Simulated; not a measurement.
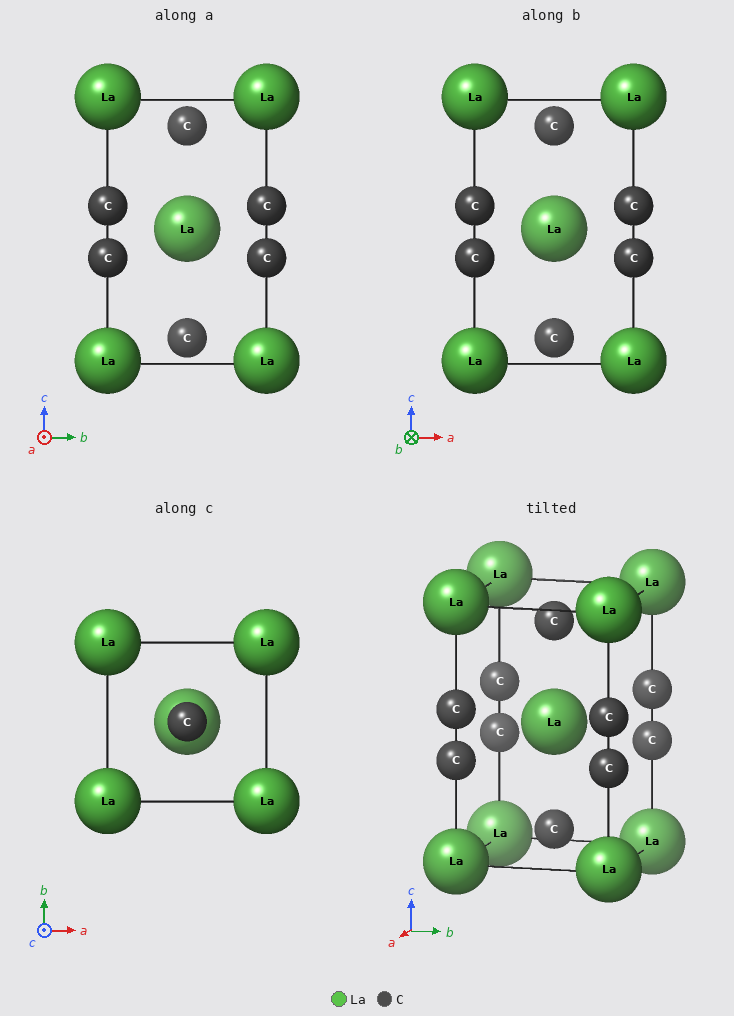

The crystal in a spheres-only representation, seen along the a axis, along the b axis, along the c axis and slightly off an axis. Atoms at the boundary of the conventional unit cell (the box) are drawn once for each face, edge or corner they touch.

Lattice parameters: a = 3.953 Å, b = 3.953 Å, c = 6.571 Å, α = 90.00°, β = 90.00°, γ = 90.00°.

**Record the structure as a table of Wyckoff sites, with free fractional coordinates to two decimals.**

Space group I4mm (No. 107).
```tsv
atom	site	x	y	z
La	2a	0.00	0.00	0.01
C	2a	0.00	0.00	0.40
C	2a	0.50	0.50	0.10
```

Provenance: a structure type known for this compound. The cell was then strained or its atoms displaced on purpose. A calculation with the program used it as input.

At this level of theory the cell isn't at rest (force components up to 0.6 eV/Å), so its distances can differ from those at equilibrium, the more so the softer the solid.

A run of the PBE single point behind this (3 atoms in its input) took 7 s on 2 threads of Intel Xeon Platinum 8175M (Skylake/Cascade Lake), with a peak memory of 0.49 GiB. The host was shared with other jobs. The program was a development build.
